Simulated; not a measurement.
# Geometry relaxation, with input and output: Cs2SnBr6 (part 2 of 2)

Continued. System: Cs2SnBr6 (9 atoms in the cell). Method: DFT with PBEsol, PAW plane waves, no spin polarisation; cutoff 420 eV, 4×4×4 k-mesh, Fermi–Dirac smearing. The structure is a generated one, with these elements put on the sites of a known structure type; it need not be a known phase.

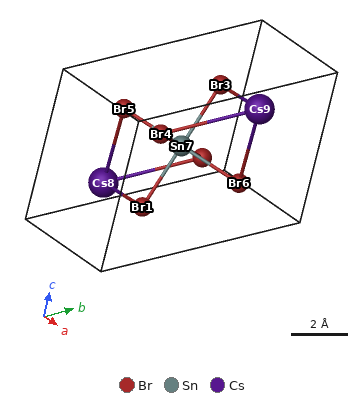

**Figure 1.** The geometry at step 3 of the log (ball-and-stick view of the cell of the calculation, seen slightly off an axis; atoms are numbered from 1 in the order of the input).

**Output, continued**
```
  k-point 0: bands = ["-17.9801", "-17.9801", "-17.8790", "-17.8790", "-17.8790", "-16.5551", "-16.5415", "-11.0568", "-10.3938", "-10.3938", "-10.3938", "-10.0353", "-10.0353", "-3.7934", "-3.5452", "-3.5452", "-3.5452", "-3.4332", "-3.4332", "-3.4332", "-0.2884", "-0.2884", "-0.2884", "1.1551", "1.1551", "1.1551", "2.0972", "2.0972", "2.0972", "2.2185", "2.2185", "2.4701", "2.4701", "2.4701", "2.8668", "2.8668", "2.8668", "4.1356", "7.8649", "7.9844", "7.9844", "7.9844", "8.3545", "8.3545", "9.2976", "9.2976"]
  k-point 1: bands = ["-17.9802", "-17.9802", "-17.8791", "-17.8790", "-17.8790", "-16.5526", "-16.5430", "-11.0233", "-10.4534", "-10.3712", "-10.3712", "-10.0642", "-10.0642", "-3.7010", "-3.5086", "-3.5086", "-3.4565", "-3.4263", "-3.4263", "-3.3778", "-0.4699", "-0.1470", "-0.1470", "1.0407", "1.2066", "1.2066", "1.9103", "1.9103", "1.9431", "1.9708", "1.9708", "2.1865", "2.4596", "2.4596", "2.7025", "2.7025", "2.7508", "4.6307", "7.8769", "8.4389", "8.5626", "8.5626", "8.7574", "8.7574", "9.4594", "9.7455"]
  k-point 2: bands = ["-17.9802", "-17.9802", "-17.8791", "-17.8790", "-17.8790", "-16.5473", "-16.5473", "-10.9817", "-10.5207", "-10.3435", "-10.3435", "-10.0981", "-10.0981", "-3.6082", "-3.4481", "-3.4481", "-3.4433", "-3.4433", "-3.3524", "-3.3252", "-0.6429", "0.0400", "0.0400", "0.9707", "1.2834", "1.2834", "1.4706", "1.6771", "1.6771", "1.6824", "1.6824", "2.3448", "2.4285", "2.4285", "2.5663", "2.6128", "2.6128", "5.0782", "7.6663", "9.1506", "9.2170", "9.2170", "9.3395", "9.3809", "9.3809", "9.7518"]
  k-point 7: bands = ["-17.9802", "-17.9802", "-17.8791", "-17.8791", "-17.8790", "-16.5470", "-16.5470", "-10.9584", "-10.4395", "-10.4037", "-10.4037", "-10.1324", "-10.0735", "-3.5684", "-3.4091", "-3.4091", "-3.3987", "-3.3638", "-3.3584", "-3.3408", "-0.2808", "-0.1513", "-0.1513", "0.9402", "0.9402", "1.4586", "1.5155", "1.5902", "1.8093", "1.8093", "1.9811", "1.9811", "2.0748", "2.2022", "2.2595", "2.5492", "2.5492", "5.3735", "8.6761", "9.0515", "9.0515", "9.9837", "9.9837", "10.0829", "10.1535", "10.1535"]
--- Relaxed structure (3 steps of the walk, 3 accepted, 1 SCFs on fresh bases) ---
  F+E_penalty+E_count = -33551.54944030 eV   max|allowed force component| = 2.419e-3 eV/Å   (the final SCF, on the basis selected at the relaxed cell)
  cell:  # Å, volume = 315.4357 Å³
    - [2.4839938660366006e-34, 5.402900294521231, 5.402900294521231]
    - [5.402900294521231, 4.585834829606031e-34, 5.402900294521231]
    - [5.402900294521231, 5.402900294521231, 1.9107645123358472e-35]
  atoms:
    - { symbol: Br, position: [0.7427497658433018, 0.2572502341566982, 0.25725023415669823] }
    - { symbol: Br, position: [0.2572502341566982, 0.7427497658433018, 0.25725023415669823] }
    - { symbol: Br, position: [0.2572502341566981, 0.7427497658433019, 0.742749765843302] }
    - { symbol: Br, position: [0.7427497658433019, 0.2572502341566981, 0.742749765843302] }
    - { symbol: Br, position: [0.2572502341566982, 0.2572502341566982, 0.7427497658433018] }
    - { symbol: Br, position: [0.7427497658433019, 0.7427497658433019, 0.2572502341566981] }
    - { symbol: Sn, position: [0.5, 0.5, 0.5] }
    - { symbol: Cs, position: [0.25, 0.25, 0.25] }
    - { symbol: Cs, position: [0.7499999999999999, 0.7499999999999999, 0.7499999999999999] }
--- Löwdin populations: 9 sites ---
  site symbol       q [e]
     0     Br      7.3085
     1     Br      7.3085
     2     Br      7.3085
     3     Br      7.3085
     4     Br      7.3085
     5     Br      7.3085
     6     Sn     13.2451
     7     Cs      8.2904
     8     Cs      8.2904
  spilling = 0.004366 (of n_electrons = 74.000000)
--- Bader charges: 9 sites ---
  site symbol  charge [e]  shift [e]
     0     Br     -0.5482     0.0003
     1     Br     -0.5482     0.0003
     2     Br     -0.5482     0.0003
     3     Br     -0.5482     0.0003
     4     Br     -0.5482     0.0003
     5     Br     -0.5482     0.0003
     6     Sn      1.6124     0.0015
     7     Cs      0.8385     0.0000
     8     Cs      0.8385     0.0000
  estimated error of the sums over rays = 4.5e-4 e
```

**Trajectory as extended XYZ (Å, eV, eV/Å), 4 frames, from step=1 to step=4**
```
9
Lattice="0.0000 5.3970 5.3970 5.3970 0.0000 5.3970 5.3970 5.3970 0.0000" Properties=species:S:1:pos:R:3:forces:R:3 step=1 energy=-33551.53212 pressure_GPa=-0.48
Br    2.7487    5.3970    5.3970    0.2181   0.0000   0.0000
Br    5.3970    2.7487    5.3970    0.0000   0.2181   0.0000
Br    8.0453    5.3970    5.3970   -0.2181   0.0000   0.0000
Br    5.3970    8.0453    5.3970    0.0000  -0.2181   0.0000
Br    5.3970    5.3970    2.7487    0.0000   0.0000   0.2181
Br    5.3970    5.3970    8.0453    0.0000   0.0000  -0.2181
Sn    5.3970    5.3970    5.3970    0.0000   0.0000   0.0000
Cs    2.6985    2.6985    2.6985    0.0000   0.0000   0.0000
Cs    8.0955    8.0955    8.0955    0.0000   0.0000   0.0000
9
Lattice="0.0000 5.4038 5.4038 5.4038 0.0000 5.4038 5.4038 5.4038 0.0000" Properties=species:S:1:pos:R:3:forces:R:3 step=2 energy=-33551.54861 pressure_GPa=0.10
Br    2.7860    5.4038    5.4038   -0.0459   0.0000   0.0000
Br    5.4038    2.7860    5.4038    0.0000  -0.0459   0.0000
Br    8.0216    5.4038    5.4038    0.0459   0.0000   0.0000
Br    5.4038    8.0216    5.4038    0.0000   0.0459   0.0000
Br    5.4038    5.4038    2.7860    0.0000   0.0000  -0.0459
Br    5.4038    5.4038    8.0216    0.0000   0.0000   0.0459
Sn    5.4038    5.4038    5.4038    0.0000   0.0000   0.0000
Cs    2.7019    2.7019    2.7019    0.0000   0.0000   0.0000
Cs    8.1057    8.1057    8.1057    0.0000   0.0000   0.0000
9
Lattice="0.0000 5.4029 5.4029 5.4029 0.0000 5.4029 5.4029 5.4029 0.0000" Properties=species:S:1:pos:R:3:forces:R:3 step=3 energy=-33551.54932 pressure_GPa=-0.00
Br    2.7798    5.4029    5.4029    0.0024   0.0000   0.0000
Br    5.4029    2.7798    5.4029    0.0000   0.0024   0.0000
Br    8.0260    5.4029    5.4029   -0.0024   0.0000   0.0000
Br    5.4029    8.0260    5.4029    0.0000  -0.0024   0.0000
Br    5.4029    5.4029    2.7798    0.0000   0.0000   0.0024
Br    5.4029    5.4029    8.0260    0.0000   0.0000  -0.0024
Sn    5.4029    5.4029    5.4029    0.0000   0.0000   0.0000
Cs    2.7014    2.7014    2.7014    0.0000   0.0000   0.0000
Cs    8.1044    8.1044    8.1044    0.0000   0.0000   0.0000
9
Lattice="0.0000 5.4029 5.4029 5.4029 0.0000 5.4029 5.4029 5.4029 0.0000" Properties=species:S:1:pos:R:3:forces:R:3 step=4 energy=-33551.54944 pressure_GPa=-0.00
Br    2.7798    5.4029    5.4029    0.0024   0.0000   0.0000
Br    5.4029    2.7798    5.4029    0.0000   0.0024   0.0000
Br    8.0260    5.4029    5.4029   -0.0024   0.0000   0.0000
Br    5.4029    8.0260    5.4029    0.0000  -0.0024   0.0000
Br    5.4029    5.4029    2.7798    0.0000   0.0000   0.0024
Br    5.4029    5.4029    8.0260    0.0000   0.0000  -0.0024
Sn    5.4029    5.4029    5.4029    0.0000   0.0000   0.0000
Cs    2.7014    2.7014    2.7014    0.0000   0.0000   0.0000
Cs    8.1044    8.1044    8.1044    0.0000   0.0000   0.0000
```

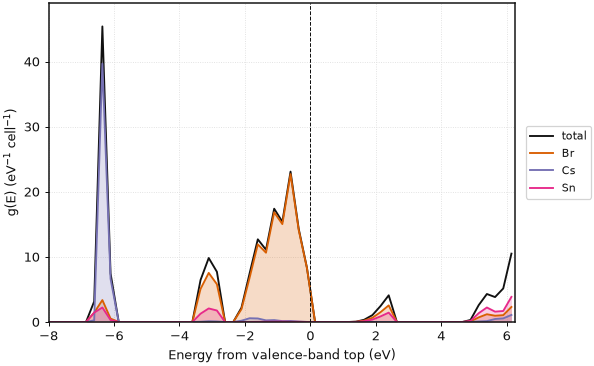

**Figure 2.** Density of states (projected on Löwdin-orthogonalised atomic shells), with energies from the valence-band top. There is a gap of 1.27 eV on the k-point mesh.

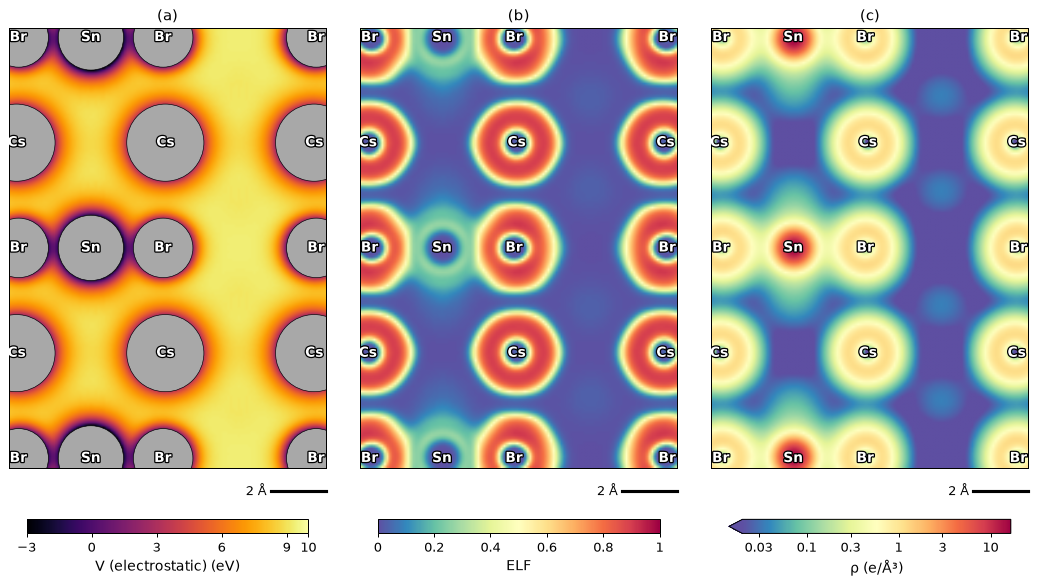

**Figure 3.** (a) electrostatic potential energy of an electron; (b) ELF; (c) valence pseudo-density on the (101) plane of the conventional cell. Grey discs, where drawn, cover atomic cores. Atoms in the plane: Br, Sn and Cs. Sn–Br (2.62 Å): the density is about 0.43 e/Å³ at the midpoint; the ELF is about 0.55 at the midpoint. Cs–Br (3.82 Å): ρ at the midpoint is about 0.05 e/Å³; the ELF is about 0.05 at the midpoint, which marks a largely ionic contact. Away from the nuclei the density in this plane falls to 0.004 e/Å³ at its lowest. The strong features right at Cs lie inside the PAW spheres (semicore, d or f shells) and say nothing about bonding. Outside the cores the potential energy rises away from the atoms and is highest about 2.7 Å from the nearest atoms; outside the discs it spans about 11 eV, and its zero is arbitrary. The fields are those of the smooth PAW valence density.

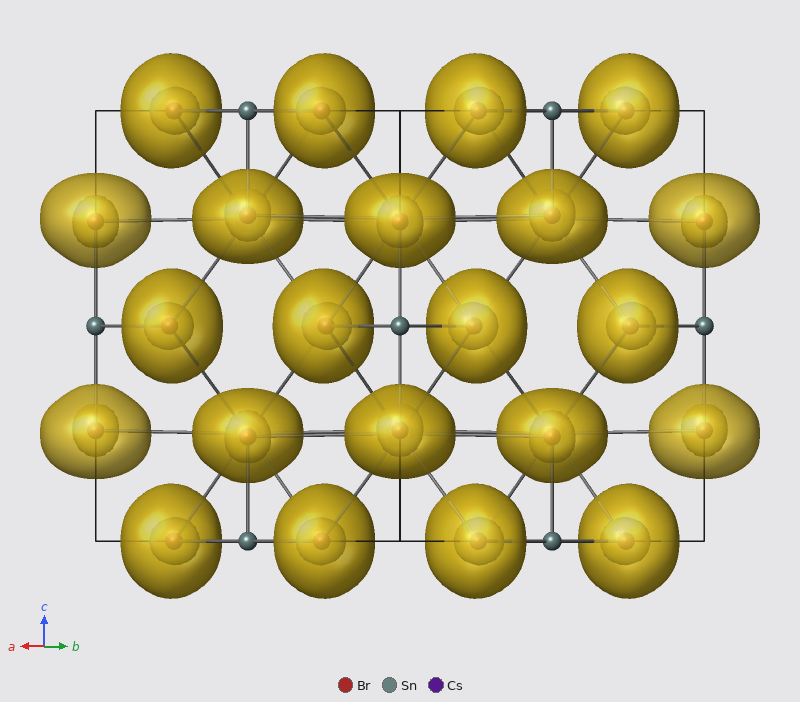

**Figure 4.** Isosurface of the ELF at 0.7 (yellow), seen along [110]. Only the valence region is drawn (cores and ρ < 0.01 e/Å³ removed). Sticks mark near contacts. The outline is the cell set on symmetry axes. Profiles from the grid: Sn–Br (2.62 Å): the ELF is about 0.55 at the midpoint. Cs–Br (3.82 Å): the ELF peaks at about 0.90 in the valence shell of Br, 1.0 Å from its nucleus, and drops to about 0.05 between the two atoms (a contact without a shared pair).

This output came from the following input.

**Input**
```yaml
crystal:
  lattice:
    - [0.0, 5.39701, 5.39701]
    - [5.39701, 0.0, 5.39701]
    - [5.39701, 5.39701, 0.0]
  atoms:
    - { symbol: Br, position: [0.74535, 0.25465, 0.25465] }
    - { symbol: Br, position: [0.25465, 0.74535, 0.25465] }
    - { symbol: Br, position: [0.25465, 0.74535, 0.74535] }
    - { symbol: Br, position: [0.74535, 0.25465, 0.74535] }
    - { symbol: Br, position: [0.25465, 0.25465, 0.74535] }
    - { symbol: Br, position: [0.74535, 0.74535, 0.25465] }
    - { symbol: Sn, position: [0.5, 0.5, 0.5] }
    - { symbol: Cs, position: [0.25, 0.25, 0.25] }
    - { symbol: Cs, position: [0.75, 0.75, 0.75] }
  symmetry: { tolerance: 0.0003 }
kpoints:
  mp_grid: { grid: [4, 4, 4], shift: [0, 0, 0] }
magnetization:
  spin_polarized: false
scf:
  occupations: { method: fermi_dirac }
  lower_state_search: "off"
hamiltonian:
  pseudopotentials: { kind: paw }
  xc: pbesol
basis:
  ecutwfc: 420
  fft_grid_basis: typed
relax:
  max_steps: 80
  cell: { p_target: 0.0 }
output:
  forces: true
  stress: true
  eigenvalues: true
  bader: true
  populations: true
  elf: true
  write_potential: true
  volumetric_format: npy
  dos:
    e_range: [-12, 8]
    de: 0.05
    projected: { site_lists: { Br: [Br], Cs: [Cs], Sn: [Sn] } }
  write_density: true
checkpoint:
  read: saved_state
```

Run as:
```bash
dft run input.yaml --threads 2 --pin off --max-ram 2560MiB --backend cpu --events-out ev --progress --plain --runs-dir out
```

**Summary**

| quantity | value |
| --- | --- |
| outcome | converged |
| space group (tolerance 0.01 Å) | Fm-3m (225) |
| electrons treated | 74 |
| free energy | −33551.5494 eV |
| Fermi energy | 3.663 eV |
| pressure | 0.00 GPa |
| final volume | 315.44 Å³ |
| electronic character | gap of 1.27 eV |
| largest force (length of the vector) at the end | 0.002 eV/Å |
| final cell | a = 7.641 Å, b = 7.641 Å, c = 7.641 Å, α = 60.00°, β = 60.00°, γ = 60.00° |
| hardware | 2 threads of Arm Neoverse V1, 24 GiB of memory available, shared host |
| wall time | 48 s (CPU time 97 s) |
| peak memory | 0.66 GiB |
